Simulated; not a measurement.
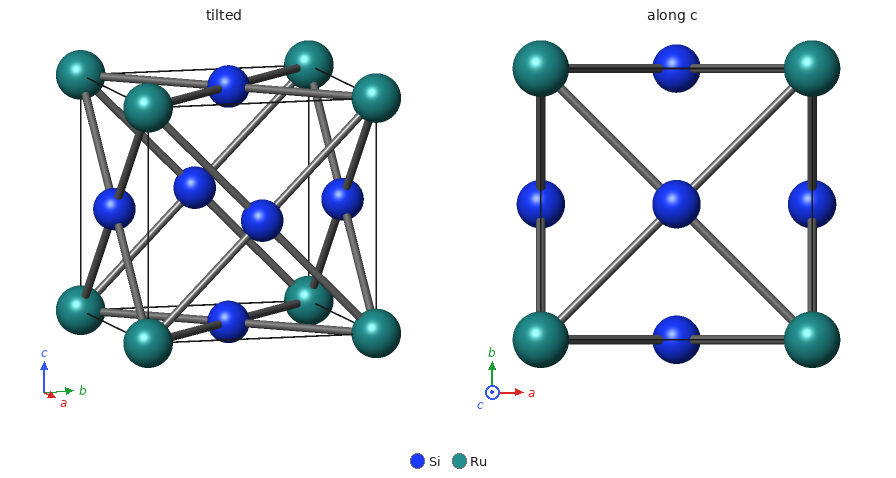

Ball-and-stick representation of a periodic structure, projected slightly off an axis and along the c axis. Atoms at the boundary of the conventional unit cell (the box) are drawn once for each face, edge or corner they touch. Cell: a = 3.78 Å, b = 3.78 Å, c = 3.78 Å, α = 90.00°, β = 90.00°, γ = 90.00°.

Starting structure: a structure type filled with these elements by a generator (whether the compound takes this form wasn't checked). Earlier steps of the study may have refined or changed the cell and positions. An electronic-structure calculation with the program was run on it.

Question: State composition, symmetry and coordination.

Answer: Its composition is Si$_{3}$Ru. The lattice is primitive cubic and the space group Pm-3m (No. 221). In terms of structure types, this is Cu₃Au (L1₂) type. With Z = 1, the cell contains 3 Si, 1 Ru. Around each Si lie four Ru in a square planar arrangement at about 2.7 Å. About every Ru there are twelve Si in a cuboctahedral arrangement at about 2.7 Å. The bonds build a three-dimensional framework.

Level of theory and settings: DFT PBE, scalar-relativistic, plane waves, PAW, a cutoff energy of 420 eV, k-grid 12×12×12, Gaussian smearing of 0.1 eV, no spin polarisation.

Question: Classify it as metallic or gapped, with the value.

Answer: No gap: in this calculation bands cross the Fermi level.

Question: What does a Bader analysis give?

Answer: Si +0.16 e; Ru -0.47 e.

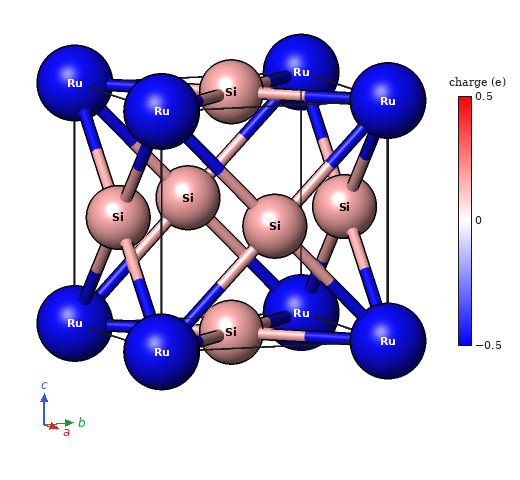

The atoms coloured by those charges. The run's cell of 4 atoms is drawn.

Question: Is this the optimised geometry for these settings?

Answer: Yes. All forces vanish to within 0.01 eV/Å. The pressure is 0.0 GPa, close to zero.

The PBE single point behind this (4 atoms in its input) took 56 s of wall time on one thread of Intel Xeon Platinum 8259CL (Skylake/Cascade Lake), with a peak memory of 0.44 GiB. The command was `dft run input.yaml --threads 1 --pin off --max-ram 2560MiB --backend cpu --events-out ev --progress --plain --runs-dir out`. The host was shared, and the program was a development build.
